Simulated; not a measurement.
# Single-point calculation, with input and output: MgF$_{2}$

- system: MgF$_{2}$ (P4₂/mnm, 6 atoms in the cell)
- method: DFT, r2SCAN, PAW with the program's default frozen-core files, scalar-relativistic, no spin polarisation

It belongs to a series of runs on one base structure; here: volume scaled by 0.94, PAW files. Figures and captions count atoms from 1; the log counts them from 0 in places.

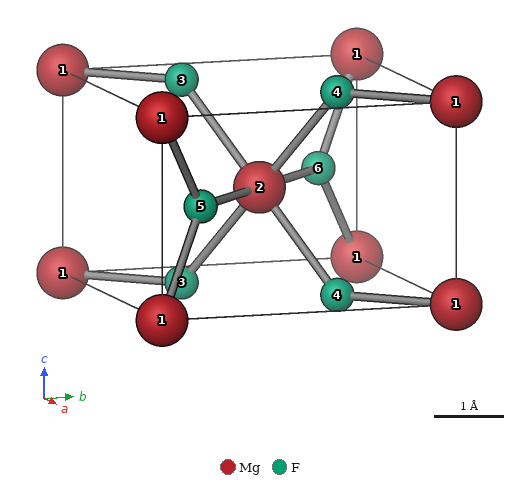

The structure as given in the input (ball-and-stick view of the cell of the calculation, seen slightly off an axis; atoms are numbered from 1 in the order of the input). An atom can appear more than once, as a periodic image. Near neighbours in the periodic cell (some may lie outside the picture): Mg has 6 F at 1.93 to 1.96 Å; F has 3 Mg at 1.93 to 1.96 Å.

**The input**
```yaml
crystal:
  lattice:
    - [4.5211395263, 0.0, 0.0]
    - [0.0, 4.5211395263, 0.0]
    - [0.0, 0.0, 2.9927085172]
  atoms:
    - { symbol: Mg, position: [0.0, 0.0, 0.0] }
    - { symbol: Mg, position: [0.5, 0.5, 0.5] }
    - { symbol: F, position: [0.3020220123, 0.3020220123, 0.0] }
    - { symbol: F, position: [0.6979779877, 0.6979779877, 0.0] }
    - { symbol: F, position: [0.8020220123, 0.1979779877, 0.5] }
    - { symbol: F, position: [0.1979779877, 0.8020220123, 0.5] }
kpoints:
  mp_grid: { grid: [7, 7, 10] }
scf:
  occupations: { method: fermi_dirac, width: 0.1 }
hamiltonian:
  xc: r2scan
  pseudopotentials: { kind: paw }
output:
  forces: true
  stress: true
  eigenvalues: true
  populations: true
  write_density: true
  write_potential: true
  elf: true
  volumetric_format: npy
```

Run as:
```bash
dft run input.yaml --threads 2 --pin off --max-ram 5120MiB --backend cpu --events-out ev --progress --plain --runs-dir out
```

**Output**
```
Engine: dft, aarch64-unknown-linux-gnu
Pseudopotentials: kind: paw
Pseudopotential: Mg, paw, valence charge 10, recommended cutoff 500 eV (meta_gga), Mg.paw
Pseudopotential: F, paw, valence charge 7, recommended cutoff 500 eV (meta_gga), F.paw
Functional definition: r2SCAN
  parameter k0 = 0.174
  parameter k1 = 0.065
  parameter a1 = 4.9479
  exchange = r2scan_x(k0 = k0, k1 = k1, a1 = a1)
  correlation = r2scan_c
Crystal: 6 atoms, lattice volume = 61.173 Å³
Basis set: ecut = 500 eV, 1567 PW (Γ), exchange–correlation on 144×144×96 points (64 copies of the dense FFT grid, shifted against one another)
Bands: 30, of which v1, the nominal top of the filled ones, is band 24 counted from 1 (23 counted from 0)
Symmetry: 16 space group operations
Space group: P42/mnm (ITA 136), of the structure as read, at distance tolerance 3.9e-5 Å
k-points: 60 of 490
Non-local potential: Mg, projectors of the file, l = 0: 3, l = 1: 2, l = 2: 1
Non-local potential: F, projectors of the file, l = 0: 2, l = 1: 2, l = 2: 1
PAW form: soft (Blöchl's): semilocal exchange-correlation on the pseudo side does not see the compensation charge
PAW frozen core: Mg, regenerated for the run's functional (the file was generated under x = pbe(κ = 0.804, μ = 0.2195149727645171), c = pbe(β = 0.06672455060314922))
PAW frozen core: F, regenerated for the run's functional (the file was generated under x = pbe(κ = 0.804, μ = 0.2195149727645171), c = pbe(β = 0.06672455060314922))
PAW one-centre angular grid: Mg, 302 points (default); XC on 224 Gauss nodes
PAW one-centre angular grid: F, 302 points (default); XC on 160 Gauss nodes
Initial density: superposition of atomic densities (neutral atoms: chi_scale 0, normalization atom), corrected by the library's trained network
Initial wavefunctions: pseudopotential atomic-orbital guess
Functional: x = r2scan, c = r2scan; τ floored in thin density (d = 2e-4 eV/Å³)
SCF iter   1: F=—  HF=-7103.028637 eV  |F-HF|=—  |Δ(HF+E_count)|=         —  Δρ=8.79e-3  dr2=2.90e-2  dr2_τ=1.59e-1  ethr=1.77e-3  ⟨swp⟩=5.6  Hψ=8333  notcnv=0  defer=6
preconditioner: auto → Resta (q_TF=auto, 2.620 Å⁻¹)  ε∞=2.5  [insulator: Δε(μ)=8.665 eV  Ē_g=21.967 eV  σ=0.100 eV  W_gap=1.00  n_scr=18 (ndim 8)  ℏωp=26.9 eV  f_vac=0.074  D(μ)=0.00/eV (n_scr^D=0)  ε∞_Penn≈2.5]
SCF iter   2: F=—  HF=-7103.161321 eV  |F-HF|=—  |Δ(HF+E_count)|=   1.33e-1  Δρ=4.08e-3  dr2=4.35e-3  dr2_τ=8.01e-4  ethr=6.05e-5  ⟨swp⟩=2.0  Hψ=3901  notcnv=0  defer=98
SCF iter   3: F=—  HF=-7103.161536 eV  |F-HF|=—  |Δ(HF+E_count)|=   2.15e-4  Δρ=1.14e-3  dr2=4.67e-4  dr2_τ=6.29e-5  ethr=9.06e-6  ⟨swp⟩=2.0  Hψ=2519  notcnv=0  defer=98
SCF iter   4: F=—  HF=-7103.161501 eV  |F-HF|=—  |Δ(HF+E_count)|=   3.55e-5  Δρ=2.95e-4  dr2=1.92e-5  dr2_τ=4.13e-6  ethr=9.74e-7  ⟨swp⟩=2.2  Hψ=2340  notcnv=0  defer=98
SCF iter   5: F=—  HF=-7103.161502 eV  |F-HF|=—  |Δ(HF+E_count)|=   7.44e-7  Δρ=5.07e-5  dr2=7.23e-7  dr2_τ=2.89e-7  ethr=4.01e-8  ⟨swp⟩=2.0  Hψ=2488  notcnv=0  defer=98
SCF iter   6: F=-7103.161502 eV  HF=-7103.161502 eV  |F-HF|=1.69e-8  |Δ(HF+E_count)|=   7.23e-7  Δρ=8.00e-6  dr2=1.22e-8  dr2_τ=6.83e-9  ethr=2.08e-10  ⟨swp⟩=13.6  Hψ=13805  notcnv=0
SCF 1 converged in 6 iterations: F = -7103.161502 eV  dr2 = 1.22e-8
  greatest PAW one-centre occupation: 1.000 electrons in one spin orbital (limit 2), on the Mg atom at site 0 (counted from 0), in its partial waves of l = 0
```

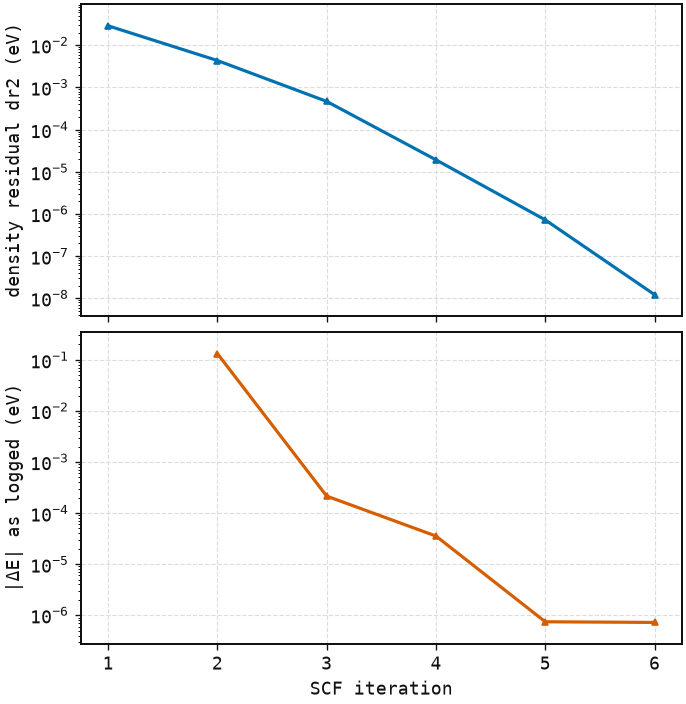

Convergence of the self-consistent field: density residual dr2 and size of the energy change against the SCF iteration. The residual falls at every step.

```
SCF converged after 6 iterations
Free energy (F): -7103.161502 eV
Harris-Foulkes:  -7103.161502 eV  (|F-HF|=1.69e-8)
Internal energy: -7103.161502 eV  (E = F + TS)
E sigma→0 (E₀):  -7103.161502 eV
Fermi energy:    6.825148 eV
--- Per-component energies (eV) ---
  E_band       = -845.535002
  E_kinetic    = 996.501537
  E_local      = -5198.608402  (includes V_loc(G=0)·N_el)
  E_nonlocal   = 482.443768
  E_hartree    = 1874.951188
  E_xc         = -376.461739
  E_vxc        = -551.089491  (∫ρ·V_xc dr)
  E_paw        = -1405.608483  (= ΣΔE_a)
  E_vpaw       = -364.470874  (= ΣTr[D̂ρ^β])
  E_aug_tail   = 0.004366  (compensation charges beyond the density's cutoff)
  E_vtau       = 39.781791  (kinetic-family band-sum trace: ∫τ·v_τ [+ j·A + Jᵃ·Aᵃ] dr)
  E_ewald      = -3476.205753
  E_core_change = -0.177982  (= ΣΔE_core)
  E_smearing   = -0.000000  (= −TS)
  E_closure    = -0.000000  (closes the sum)
  Σ components = -7103.161502   (vs F -7103.161502, Δ=0.00e0)
--- Forces (eV/Å), atoms counted from 1 ---
  atom   1  Mg     0.00000000    -0.00000000     0.00000000
  atom   2  Mg     0.00000000    -0.00000000     0.00000000
  atom   3  F      0.00055053     0.00055053     0.00000000
  atom   4  F     -0.00055053    -0.00055053     0.00000000
  atom   5  F      0.00055053    -0.00055053     0.00000000
  atom   6  F     -0.00055053     0.00055053     0.00000000
  max |Σ_I F_I| component: 2.17e-19 eV/Å
--- Stress (GPa, compression-positive) ---
        7.410398       0.000000       0.000000
        0.000000       7.410398       0.000000
        0.000000       0.000000       7.433639
  P = ⅓ Tr σ = 7.4181 GPa (74.181 kbar)
--- Band table (eV; the first three rows and the last of 60) ---
  k-point 0: bands = ["-70.5022", "-70.5008", "-35.6495", "-35.6495", "-35.6140", "-35.6140", "-35.6107", "-35.6055", "-19.6738", "-18.7307", "-18.7307", "-18.6627", "-1.8434", "-0.3525", "0.2099", "0.2099", "0.4065", "0.4536", "1.1245", "1.1245", "1.7060", "2.1043", "2.1043", "2.4301", "10.9445", "16.1763", "16.1763", "17.6093", "18.3890", "20.1096"]
  k-point 1: bands = ["-70.5019", "-70.5006", "-35.6477", "-35.6477", "-35.6162", "-35.6139", "-35.6139", "-35.6113", "-19.6309", "-18.7252", "-18.7252", "-18.6665", "-1.7754", "-0.2785", "0.2421", "0.2421", "0.3032", "0.4178", "1.0323", "1.0323", "1.5071", "2.0662", "2.0662", "2.3746", "11.2571", "16.4209", "16.4209", "17.7718", "18.4023", "20.2550"]
  k-point 2: bands = ["-70.5010", "-70.5000", "-35.6430", "-35.6430", "-35.6306", "-35.6266", "-35.6139", "-35.6139", "-19.5109", "-18.7108", "-18.7108", "-18.6839", "-1.5829", "-0.0640", "0.0548", "0.3001", "0.3145", "0.3145", "0.8226", "0.8226", "1.0226", "1.9559", "1.9559", "2.2078", "12.0923", "17.0735", "17.0735", "18.0240", "18.4537", "20.3972"]
  k-point 59: bands = ["-70.4986", "-70.4986", "-35.6677", "-35.6672", "-35.6284", "-35.6283", "-35.6166", "-35.6160", "-18.9046", "-18.8959", "-18.7305", "-18.7214", "-1.5118", "-1.4785", "-0.8160", "-0.8080", "0.6866", "0.8895", "0.9787", "1.1378", "1.7148", "1.7304", "1.9068", "1.9104", "16.9260", "17.1989", "17.5320", "17.9693", "18.6805", "18.9021"]
--- Löwdin populations: 6 sites ---
  site symbol       q [e]
     0     Mg      8.3246
     1     Mg      8.3246
     2      F      7.7930
     3      F      7.7930
     4      F      7.7930
     5      F      7.7930
  spilling = 0.003728 (of n_electrons = 48.000000)
```

**File populations.tsv**
```
# site	symbol	l	j	q
# orbitals = lowdin
# n_electrons = 48.000000
# spilling = 0.003728
0	Mg	0_2S	-	1.997579
0	Mg	0_3S	-	0.327286
0	Mg	1_2P	-	5.999705
1	Mg	0_2S	-	1.997579
1	Mg	0_3S	-	0.327286
1	Mg	1_2P	-	5.999705
2	F	0_2S	-	1.921973
2	F	1_2P	-	5.871010
3	F	0_2S	-	1.921973
3	F	1_2P	-	5.871010
4	F	0_2S	-	1.921973
4	F	1_2P	-	5.871010
5	F	0_2S	-	1.921973
5	F	1_2P	-	5.871010
```

**File rho_z.tsv**
```
# z_ang	rho[e/angstrom^3]
# format = dft-planar-average/11
# lattice	4.521139526	0.000000000	0.000000000
# lattice	0.000000000	4.521139526	0.000000000
# lattice	0.000000000	0.000000000	2.992708517
# sites	6
# site	12	0.000000000	0.000000000	0.000000000
# site	12	2.260569763	2.260569763	1.496354259
# site	9	1.365483658	1.365483658	0.000000000
# site	9	3.155655869	3.155655869	0.000000000
# site	9	3.626053421	0.895086106	1.496354259
# site	9	0.895086106	3.626053421	1.496354259
0.000000	1.527482e0
0.124696	1.392259e0
0.249392	1.058640e0
0.374089	6.876614e-1
0.498785	4.139025e-1
0.623481	2.740572e-1
0.748177	2.353884e-1
0.872873	2.740572e-1
0.997570	4.139025e-1
1.122266	6.876614e-1
1.246962	1.058640e0
1.371658	1.392259e0
1.496354	1.527482e0
1.621050	1.392259e0
1.745747	1.058640e0
1.870443	6.876614e-1
1.995139	4.139025e-1
2.119835	2.740572e-1
2.244531	2.353884e-1
2.369228	2.740572e-1
2.493924	4.139025e-1
2.618620	6.876614e-1
2.743316	1.058640e0
2.868012	1.392259e0
```

**File v_z.tsv**
```
# z_ang	v_es[eV]	v_tot[eV]
# format = dft-planar-average/11
# xc	r2scan
# density_cutoff_ev	2000
# datasets	Mg=:simpson_from_first_knot:soft:shift=0	F=:simpson_from_first_knot:soft:shift=0
# lattice	4.521139526	0.000000000	0.000000000
# lattice	0.000000000	4.521139526	0.000000000
# lattice	0.000000000	0.000000000	2.992708517
# sites	6
# site	12	0.000000000	0.000000000	0.000000000
# site	12	2.260569763	2.260569763	1.496354259
# site	9	1.365483658	1.365483658	0.000000000
# site	9	3.155655869	3.155655869	0.000000000
# site	9	3.626053421	0.895086106	1.496354259
# site	9	0.895086106	3.626053421	1.496354259
0.000000	-1.256749e0	-1.262249e1
0.124696	-8.185253e-1	-1.210546e1
0.249392	4.714998e-1	-1.043661e1
0.374089	2.374999e0	-7.851046e0
0.498785	4.458322e0	-5.084338e0
0.623481	6.266698e0	-2.798690e0
0.748177	7.067475e0	-1.821984e0
0.872873	6.266698e0	-2.798690e0
0.997570	4.458322e0	-5.084338e0
1.122266	2.374999e0	-7.851046e0
1.246962	4.714998e-1	-1.043661e1
1.371658	-8.185253e-1	-1.210546e1
1.496354	-1.256749e0	-1.262249e1
1.621050	-8.185253e-1	-1.210546e1
1.745747	4.714998e-1	-1.043661e1
1.870443	2.374999e0	-7.851046e0
1.995139	4.458322e0	-5.084338e0
2.119835	6.266698e0	-2.798690e0
2.244531	7.067475e0	-1.821984e0
2.369228	6.266698e0	-2.798690e0
2.493924	4.458322e0	-5.084338e0
2.618620	2.374999e0	-7.851046e0
2.743316	4.714998e-1	-1.043661e1
2.868012	-8.185253e-1	-1.210546e1
```

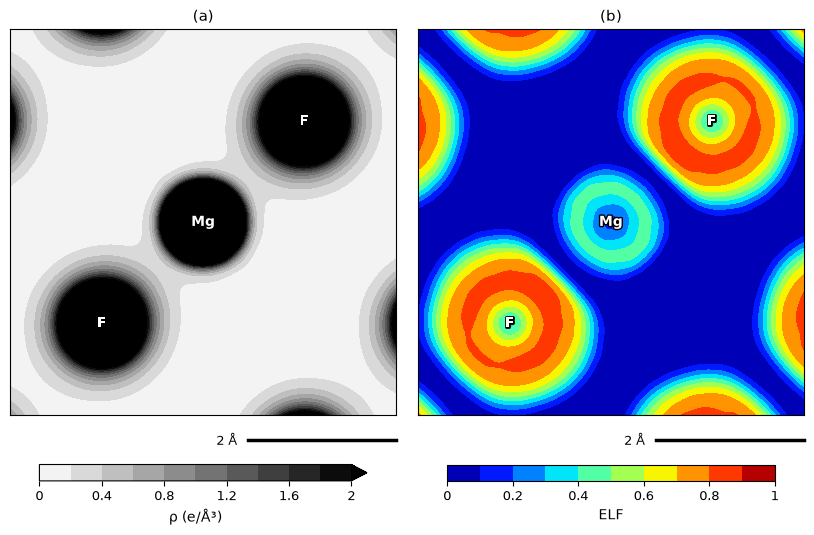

(a) valence electron density; (b) electron localisation function on the (001) plane of the conventional cell. The section cuts through Mg and F sites. Mg–F (1.93 Å): ρ at the midpoint is about 0.4 e/Å³; the ELF is about 0.20 at the midpoint. Away from the nuclei the density in this plane falls to 0.03 e/Å³ at its lowest. The plotted fields are those of the smooth pseudo-waves, so they aren't physical inside the PAW spheres.

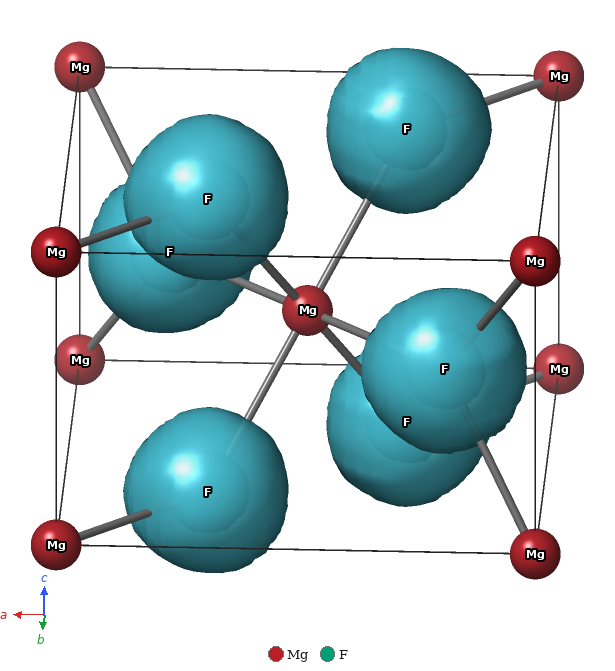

Isosurface of the ELF at 0.75 (cyan), seen at an oblique angle. Core shells and regions of very low density are left out. Sticks mark near contacts. The outline is the cell set on symmetry axes. Values along some short contacts: Mg–F (1.93 Å): the ELF is about 0.20 at the midpoint.

**Key numbers**

- outcome: converged
- space group (tolerance 0.01 Å): P4₂/mnm (136)
- electrons treated: 48
- free energy: −7103.1615 eV
- Fermi energy: 6.825 eV
- gap on the k-point mesh: 8.51 eV
- pressure: 7.42 GPa
- largest force (length of the vector): 0.001 eV/Å
- hardware: 2 threads of Arm Neoverse V1, 24 GiB of memory available, shared host
- wall time: 9.9 s (CPU time 19 s)
- peak memory: 0.51 GiB

The cell is under a pressure of 7.4 GPa at this level, so it is not at its volume of zero pressure.
